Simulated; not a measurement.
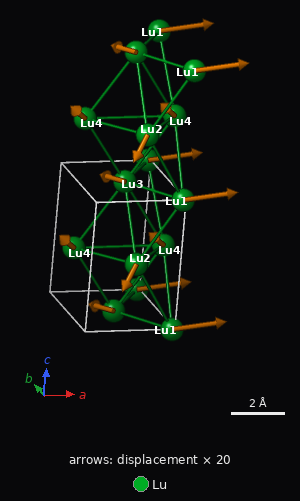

A relaxation of a crystal of Lu (a generated structure, set up in P1) (coarse preliminary run). The starting structure is drawn; orange arrows show the displacements (the part carried along by the change of the cell is left out), 20 times their true length.

Style: ball-and-stick. Shown: the cell of the calculation, reduced to other axes, repeated 1 × 1 × 2 with one cell outlined, slightly off an axis. Lengths and directions refer to the drawn axes.

Theory: DFT PBE, scalar-relativistic, plane waves, PAW. Set-up: plane-wave cutoff 420 eV; k-point mesh 6 × 4 × 4; occupations gaussian; smearing width 0.2 eV; no spin polarisation; cell and atoms relaxed; force threshold 0.025 eV/Å; at most 60 steps.

What did the optimiser do to the structure, and how much energy did it gain?

Answer. Lu1 moves most relative to the cell: 0.11 Å roughly along +a. The volume changes by −0.4 %, with a 3.506 → 3.438 Å (−1.9 %), b 5.899 → 5.980 Å (+1.4 %), c 5.952 → 5.980 Å (+0.5 %), α 108.4° → 109.1°, β 90.8° → 90.0°, γ 91.8° → 90.1°. Among the contacts that change: Lu1–Lu3 3.617 → 3.451 Å, Lu1–Lu2 3.322 → 3.449 Å, Lu1–Lu3 (another image) 3.339 → 3.452 Å, Lu1–Lu2 (another image) 3.549 → 3.448 Å. Within 0.06 Å the space group is P1 at the start and Fm-3m at the end; at a tighter tolerance it can be lower. After 2 accepted moves (3 points after the start) the energy has fallen by 71.2 meV per cell of the calculation. Largest force component: 0.36 eV/Å at the start, 0.0027 eV/Å at the end. Pressure: −0.10 GPa at the start and −0.01 GPa at the end. At 1 point the geometry stayed and the basis and grid were re-selected for the new cell (energy shift of less than 0.05 meV per cell of the calculation at most each time).

Time and hardware: the PBE cell relaxation behind this (4 atoms in its input) needed 3 min of wall time on one thread of Intel Xeon Platinum 8259CL (Skylake/Cascade Lake), with a peak memory of 0.58 GiB. Launch command: `dft run input.yaml --threads 1 --pin off --max-ram 3072MiB --backend cpu --events-out ev --progress --plain --runs-dir out`. The host was shared, so the time is rough. The program was a development build.
